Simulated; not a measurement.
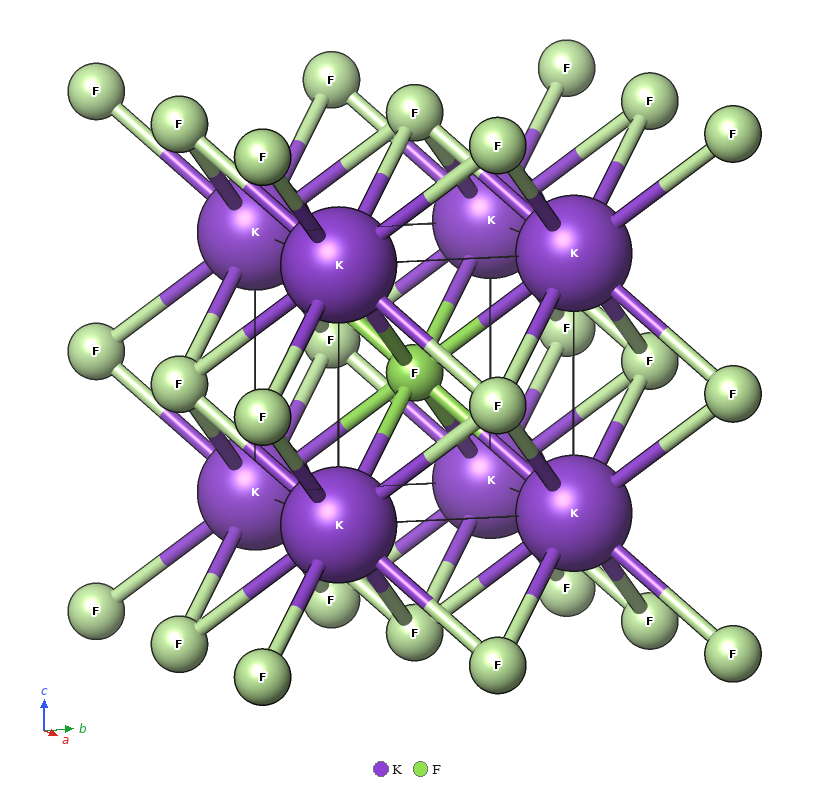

The image is a ball-and-stick drawing of a crystal, viewed slightly off an axis. The outline marks the conventional unit cell. Atoms just outside the outline that bond to atoms inside are added, in fainter colours.

KF, space group P4/mmm (No. 123), a = 3.179 Å, b = 3.179 Å, c = 3.345 Å, α = 90.00°, β = 90.00°, γ = 90.00°. Its origin is a structure type filled with these elements by a generator (whether the compound takes this form wasn't checked). The cell was then strained or its atoms displaced on purpose. A calculation with the program used it as input.

This one geometry was computed with an electronic-structure code (DFT, plane waves, PAW) at three levels of theory: r2SCAN, PBE and HSE06. It was relaxed with r2SCAN and then strained.

Which level gives the highest pressure at this volume, and what does that say about its equilibrium volume?

Highest: PBE (0.8 GPa), which points to the largest equilibrium volume. Lowest, with the smallest volume: r2SCAN (-1.9 GPa). Levels within 0.5 GPa of each other can't be told apart.

How does the band gap change with the level of theory?

PBE: a gap of 6.36 eV, indirect; r2SCAN: a gap of 7.24 eV, indirect; HSE06: a gap of 8.43 eV, indirect.

Collect the results in a table.

| level | cutoff (eV) | k-mesh of the run's cell | gap (eV) | pressure (GPa) |
| --- | --- | --- | --- | --- |
| r2SCAN | 500 | 8×8×8 | 7.24 | -1.9 |
| PBE | 420 | 8×8×8 | 6.36 | 0.8 |
| HSE06 | 420 | 6×6×6 | 8.43 | -0.4 |

Gaps are taken on the k-mesh, the band path or extra points of each run.

Wall-clock times with 2 atoms in the input: PBE single point, 0.61 s; r2SCAN single point, 1.3 s; HSE06 single point, 13 s. They ran on 4 threads (processor not recorded). Each time covers all that its run computed. The program was a development build.
